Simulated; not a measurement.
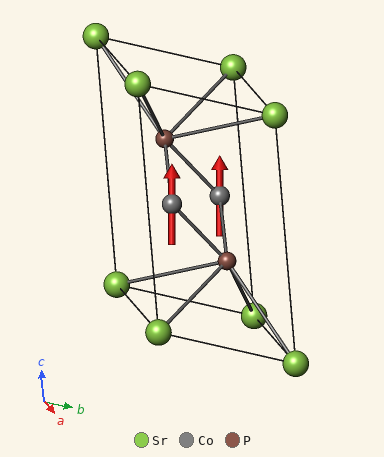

The image is a ball-and-stick drawing of a crystal, viewed slightly off an axis. Lines trace the edges of the cell (the run's own, in a reduced setting). Arrows are the site magnetic moments above 0.25 μB (those induced on non-metal atoms are left out); longer means larger, and red and blue are up and down (without spin-orbit coupling the axis itself is arbitrary).

This is the state reached for SrCo2P2. All computed values are from DFT PBE, scalar-relativistic, plane waves, PAW. Settings: a kinetic-energy cutoff of 420 eV, k-points about 0.23 Å⁻¹ apart, Gaussian smearing of 0.05 eV, collinear spins.

### Classify the order and state the moments.

Ferromagnetic (within this cell). Site moments: 2 Co +0.4 μB. The net spin moment of the whole cell is 0.9 μB.

It goes back to a structure type known for this compound. The cell was then strained or its atoms displaced on purpose. It went into a calculation with the program.

Cost: the PBE single point behind this (5 atoms in its input) took 7.5 s on 4 threads of AMD EPYC 9R45 (Zen 5), with a peak memory of 0.96 GiB. The host was shared with other jobs. The program was a development build.
